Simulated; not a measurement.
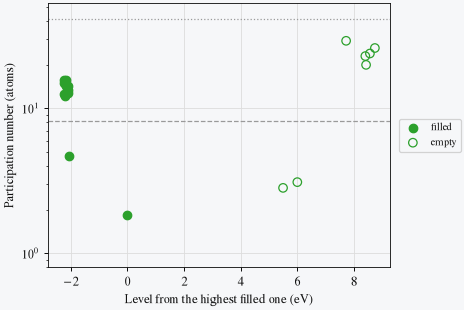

Levels near the gap of a 41-atom cell against the number of atoms over which each spreads (dotted: all atoms; dashed: a fifth of them). Host CsCaF₃.

Calculation on Cs8Ca8F24N (defect cell), 41 atoms in the cell, cell charge +1 e; a = 8.99 Å, b = 8.99 Å, c = 8.99 Å, α = 90.00°, β = 90.00°, γ = 90.00°.

Method: DFT, HSE06, PAW, plane waves, one k point, (0.25, 0.25, 0.25).

Which of these levels are localised (under the dashed line)?

4 of the 19 levels shown spread over less than a fifth of the cell: −2.05 eV (filled, over about 5 atoms, mostly F), 0.00 eV (filled, over about 2 atoms, mostly N), 5.50 eV (empty, over about 3 atoms, mostly N) and 6.01 eV (empty, over about 3 atoms, mostly N).

How far apart are the highest filled and the lowest empty level?

The lowest empty level lies 5.50 eV above the highest filled one.

One k point in a finite cell, so levels carry errors of tenths of an eV.

The HSE06 single point behind this (41 atoms in its input) took 60 s (wall time) on 8 threads of Intel Xeon 6975P-C. Launch command: `dft run in.yaml --threads 8 --pin off --max-ram 13300MiB --runs-dir r --events-out ev --progress --plain`. The host was shared, so the time is rough. The program was a development build.
